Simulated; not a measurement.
```xyz
18
Lattice="5.3702 0.0000 0.0000 -2.6851 4.6507 0.0000 0.0000 0.0000 16.4237" Properties=species:S:1:pos:R:3 pbc="T T T"
In    0.0000    0.0000    3.1368
In    2.6851    1.5502    8.6113
In    0.0000    3.1005   14.0858
In    2.6851    1.5502    2.3379
In    0.0000    3.1005    7.8124
In    0.0000    0.0000   13.2869
Ga    0.0000    0.0000    0.0000
Ga    2.6851    1.5502    5.4745
Ga    0.0000    3.1005   10.9492
P     2.6851    0.0000    0.0000
P     0.0000    1.5502    5.4745
P     2.6851    3.1005   10.9492
P    -1.3425    2.3253    0.0000
P     1.3426    3.8756    5.4745
P     1.3425    0.7751   10.9492
P     1.3425    2.3253    0.0000
P    -1.3425    3.8756    5.4745
P     4.0276    0.7751   10.9492
```

Space group R-3m; a structure generated by program, which may or may not match a known phase.

Computed with an electronic-structure code, DFT PBE, scalar-relativistic, plane waves, PAW.

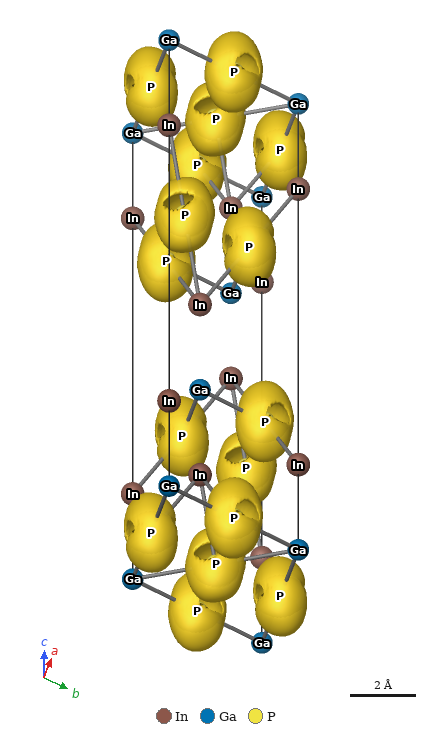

In2GaP3. Isosurface of the ELF at 0.75 (yellow), seen at an oblique angle. Core shells and regions of very low density are left out. Sticks mark near contacts.

In a PAW calculation such maps are meaningful between the atoms, not at the nuclei.

Where are the electrons localised?

Answer. The ELF exceeds this value in nine regions wrapped around P (the valence shell of each), counted in one cell of 18 atoms. Any copies at cell faces, edges or corners count once. Along the contacts the grid gives the following. Ga–P (2.69 Å): the ELF peaks at about 0.80 in the valence shell of P, 0.8 Å from its nucleus, and is about 0.45 at the midpoint. In–P (2.81 Å): the ELF peaks at about 0.85 in the valence shell of P, 0.8 Å from its nucleus, and drops to about 0.20 between the two atoms.

Time and hardware: the PBE single point behind this (6 atoms in its input) took 3.5 min (wall time) on one thread of Arm Neoverse V1, with a peak memory of 1.4 GiB. Launch command: `dft run input.yaml --threads 1 --pin off --max-ram 2560MiB --backend cpu --events-out ev --progress --plain --runs-dir out`. The host was shared, so the time is rough. The program was a development build.
